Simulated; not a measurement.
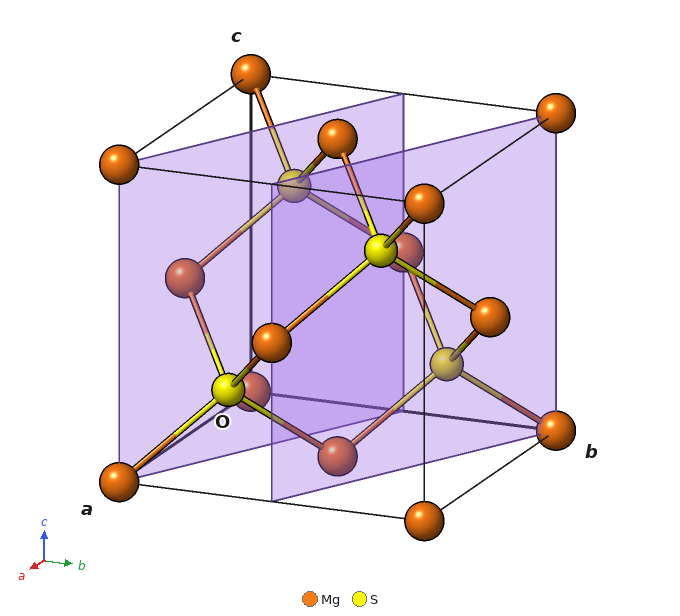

Every member of one family of equally spaced planes, hx + ky + lz = a whole number, that cuts the unit cell is shaded (one member passes through the origin O, touching the cell only at an edge or corner). Crystal: MgS, the geometry relaxed with the program, DFT, PBE, plane waves, PAW; the starting structure was generated, so it need not be a known form of this composition. All values are computed from the atomic coordinates in the standard setting (tolerance 0.002 Å).

a = 5.697 Å, b = 5.697 Å, c = 5.697 Å, α = 90.00°, β = 90.00°, γ = 90.00°.

Q: What are the Miller indices?

A: (1 2 0); the opposite sign names the same planes. The member next to the origin meets the axes a at 1, b at 1/2, c never.

Q: What is the spacing?

A: d = 2.548 Å.

Q: Which atoms of the cell lie in these planes (within 0.03 Å)?

A: 2 of the 4 Mg.

Q: The space group is F-43m, No. 216. How many reflections hkl are equivalent to this one (itself included), and does it occur?

A: 24 reflections are equivalent in the Laue class m-3m. The reflection is systematically absent, by the centring.

Timing: the PBE relaxation behind this (2 atoms in its input) took 9.2 s (wall time) on 2 threads (processor not recorded). The program was a development build.
